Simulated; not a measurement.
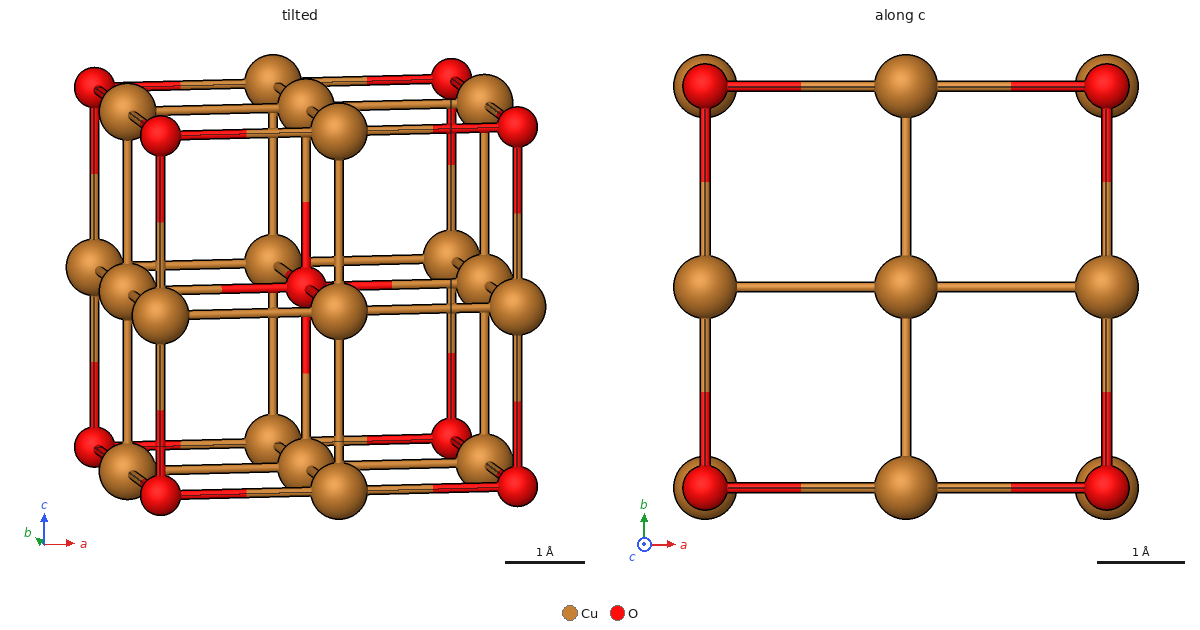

A ball-and-stick rendering, viewed slightly off an axis and along the c axis. One conventional unit cell is framed, with atoms on its boundary repeated. Cell: a = 4.63 Å, b = 4.63 Å, c = 4.63 Å, α = 90.00°, β = 90.00°, γ = 90.00°.

Provenance: a random cell made by a generator, so it need not be a real form of the compound. Earlier steps of the study, as a rule a relaxation of our own, may have changed the cell and positions, so they can lie some per cent off the listed ones. A calculation with the program used it as input.

**Explain the picture.**

Composition: Cu3O. It belongs to space group Im-3m (No. 229) and has a body-centred cubic lattice. Content of the cell: 6 Cu, 2 O (Z = 2). The neighbours of Cu are four Cu and two O in an octahedral arrangement (about 2.3 Å to Cu, 2.3 Å to O). O is linked to six Cu in an octahedral arrangement at about 2.3 Å. The bonds build a three-dimensional framework.

Setup: DFT PBE, scalar-relativistic, plane waves, PAW; a basis cut at 420 eV, k-points about 0.14 Å⁻¹ apart, Gaussian smearing of 0.1 eV, no spin polarisation.

**Is it conducting or gapped at this level?**

No gap: in this calculation bands cross the Fermi level.

**What charge does Bader's analysis assign to each element?**

Cu +0.31 e; O -0.93 e.

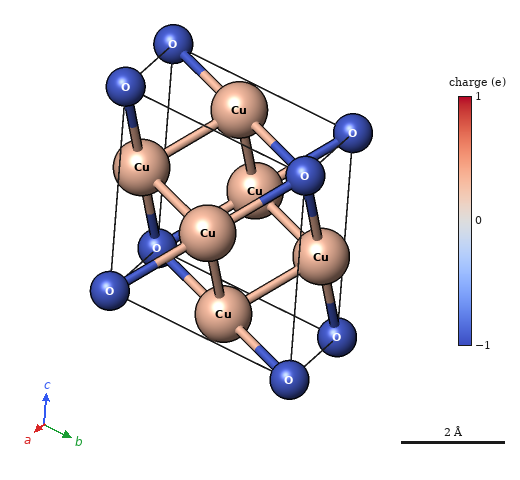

The atoms coloured by those charges. The run's cell of 4 atoms is drawn, so axes and origin can differ from the first picture.

**Can this geometry be taken as optimised?**

Yes. All forces vanish to within 0.01 eV/Å. The pressure is 0.0 GPa, close to zero.

A run of the PBE single point behind this (4 atoms in its input) needed 59 s of wall time on one thread of Arm Neoverse V2, with a peak memory of 0.46 GiB. Launch command: `dft run input.yaml --threads 1 --pin off --max-ram 2560MiB --backend cpu --events-out ev --progress --plain --runs-dir out`. The host was shared with other jobs. The program was a development build.
